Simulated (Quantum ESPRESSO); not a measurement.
System: CuO (space group P-6m2).

How it was computed, with Quantum ESPRESSO 7.5: plane-wave DFT, no spin polarisation; energies at scaled volumes of the given cell, shape and fractions fixed, counted from the fit's minimum, third-order Birch-Murnaghan fit. All runs: no spin polarisation.

- k mesh: 11×11×10
- occupations: Fermi–Dirac
- smearing width: 0.05 eV

Settings that differ: PBEsol: density cutoff 6100 eV, wave cutoff 762 eV, potentials GBRV-1.5-PBEsol; PBE: density cutoff 5990 eV, wave cutoff 748 eV, potentials SSSP-1.3-efficiency-PBE.

Describe the result: the energy against volume, with one curve for each functional. The cases: PBEsol; PBE.

The fitted equilibrium volumes, smallest first, are PBEsol 9.187, PBE 9.616 Å³/atom. The fitted bulk moduli, smallest first, are PBE 170.1, PBEsol 198.3 GPa.

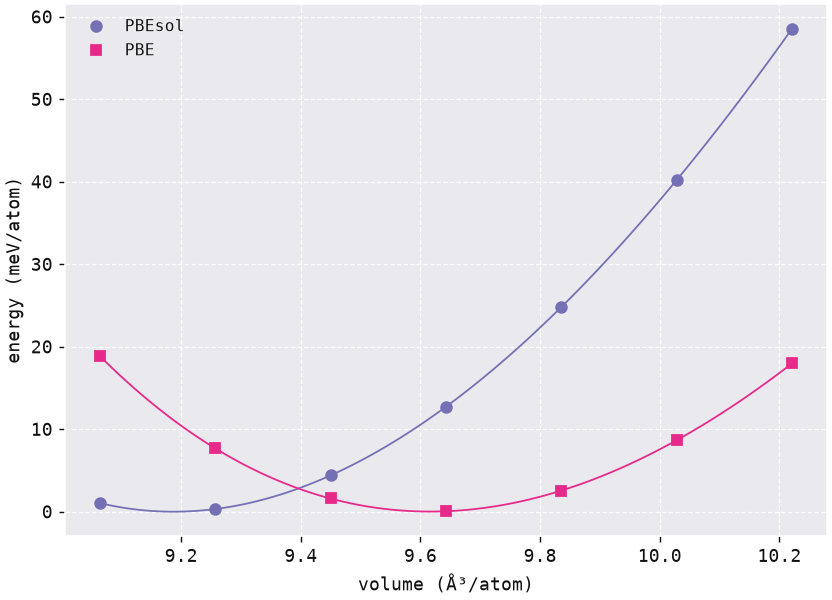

Keep in mind: shape and atomic fractions are frozen while scaling, which makes layered, chain and framework solids too stiff.

Time and hardware: 16 timed runs behind this (inputs of 2 atoms) needed 17 s to 3.4 min of wall time each (median 25 s), on one thread of Arm Neoverse V1 or Intel Xeon at 2.7 GHz. The hosts were shared, so the times are rough.
